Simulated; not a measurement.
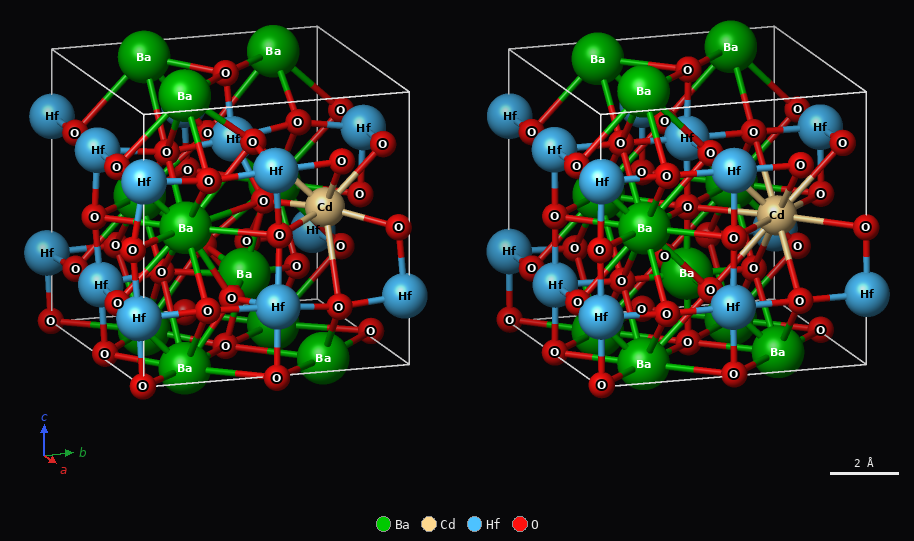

Two geometries of a defect cell of composition Ba8CdHf7O24, drawn at one scale. One is the start of a relaxation, the other its converged end. A ball-and-stick model of the cell of the calculation (origin shifted), seen slightly off an axis.

These are results of DFT, PBEsol, PAW, plane waves, not measurements. Settings: plane-wave cutoff 420 eV; k-point mesh 1 × 1 × 1; mesh shifted by (0.25, 0.25, 0.25); collinear spin; atoms relaxed in a fixed cell; force threshold 0.03 eV/Å; at most 80 steps.

**Which one is relaxed?**

The left one is the relaxed one. An O atom moves most: 1.14 Å along [2 2 1]. Largest moves by element: O 1.14 Å, Cd 0.52 Å, Ba 0.48 Å, Hf 0.18 Å. The cell stays as it was. Some distances before and after: Ba–O 2.931 → 4.080 Å, Cd–O 2.957 → 4.098 Å, Cd–O 2.967 → 3.854 Å, Cd–O 2.920 → 2.131 Å. Near contacts open, among them: Ba–O (2.93 → 4.08 Å). Bond angles that change, for instance: O–Ba–O 89.7° → 145.0°, Ba–O–Hf 179.0° → 129.2°, Ba–O–Hf 179.0° → 131.3°. The energy falls by 4.647 eV per cell of the calculation in 23 accepted moves (25 points after the start). Largest force component: 4.9 eV/Å at the start, 0.024 eV/Å at the end. The line search rejected the trial steps at points 19, 21 of the run, counted from 0. The forces were under the threshold at step 22 (counted from 0), but the run went on from there. The program noted that the starting moments weren't kept. The run took 29 s on 1 × NVIDIA GB200 with 8 threads of Arm Neoverse-V2, peak memory 1.8 GiB.

Limits of the set-up: the periodic images lie only 8.3 Å apart, so the values are limited by the cell's size.
